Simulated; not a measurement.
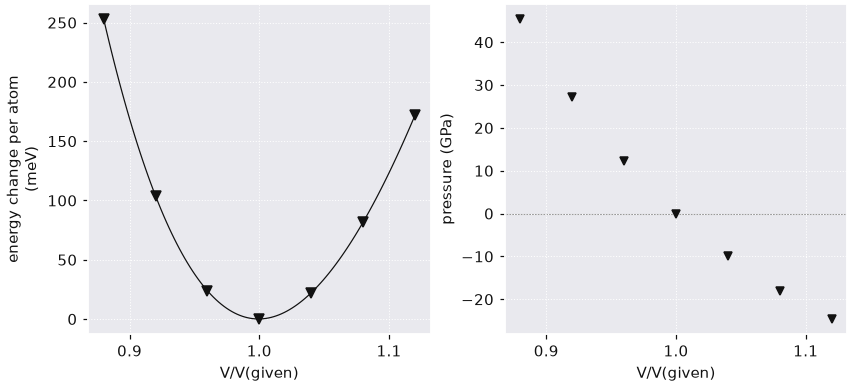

Plotted: energy change per atom and pressure against V/V(given) for W, space group P6_3/mmc (No. 194).

Starting cell:
```cif
data_structure
_symmetry_space_group_name_H-M 'P 1'
_symmetry_Int_Tables_number 1
_cell_length_a 2.7938
_cell_length_b 2.7938
_cell_length_c 9.8538
_cell_angle_alpha 90.000
_cell_angle_beta 90.000
_cell_angle_gamma 120.000
_cell_volume 66.61
loop_
_atom_site_label
_atom_site_type_symbol
_atom_site_fract_x
_atom_site_fract_y
_atom_site_fract_z
_atom_site_occupancy
W1 W 0.00000 0.00000 0.00000 1
W2 W 0.00000 0.00000 0.50000 1
W3 W 0.33333 0.66667 0.25000 1
W4 W 0.66667 0.33333 0.75000 1
```

Method: plane-wave DFT, scalar-relativistic PAW made under PBE with cores redone for the functional, no dispersion; the given relaxed cell is scaled uniformly, energy at zero smearing counts from the unscaled cell, pressure at the given Fermi-Dirac smearing is positive in compression. Level: revPBE, no spin polarisation.

wave cutoff 420 eV; smearing width 0.1 eV; k mesh 15×15×4.

V(given) is 16.65 Å³/atom.

### How stiff is the solid, and where is its volume at rest?

A third-order Birch–Murnaghan fit gives V0 = 16.64 Å³/atom, B0 = 275 GPa and B′ = 4.1.

### What does the pressure do across the range?

It falls from 45.45 GPa at V/V(given) 0.88 to −24.62 GPa at 1.12, and changes sign near 1.00.

Run times: 7 timed runs behind this (revPBE equation of state; inputs of 4 atoms) needed 3.1 to 4.7 s of wall time each (median 3.7 s), on 2 threads of Arm Neoverse V2. The hosts were shared with other jobs. The program was a development build.
